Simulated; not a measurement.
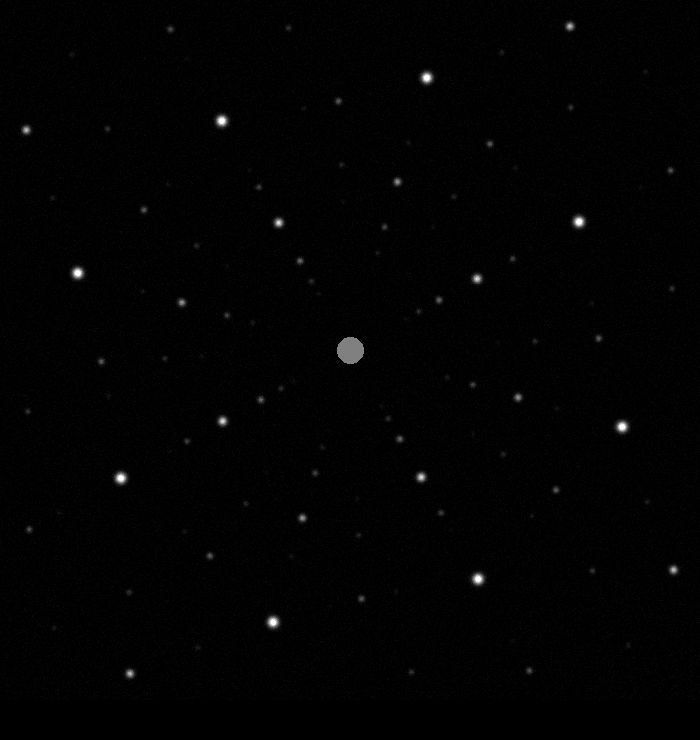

Simulated back-reflection Laue pattern (white X-rays, 0.45 to 2.2 Å, flat plate covering ±45° about the beam, kinematic intensities, seen from the source).

**What symmetry does the pattern show?**

4mm: a fourfold axis with mirror lines.

The crystal is Ni, space group Im-3m (No. 229), a = 2.79 Å. Structure: the input geometry of an electronic-structure calculation (not necessarily at equilibrium); the starting structure was generated, so it need not be a known form of this composition.

**Which direction points towards the source?**

[001] or one equivalent to it by a rotation of the Laue group. In Laue class m-3m no other family of directions with a member of indices 0 and ±1 has this symmetry.

Run time: the PBE single point behind this took 0.82 s on 4 threads (processor not recorded). The program was a development build.
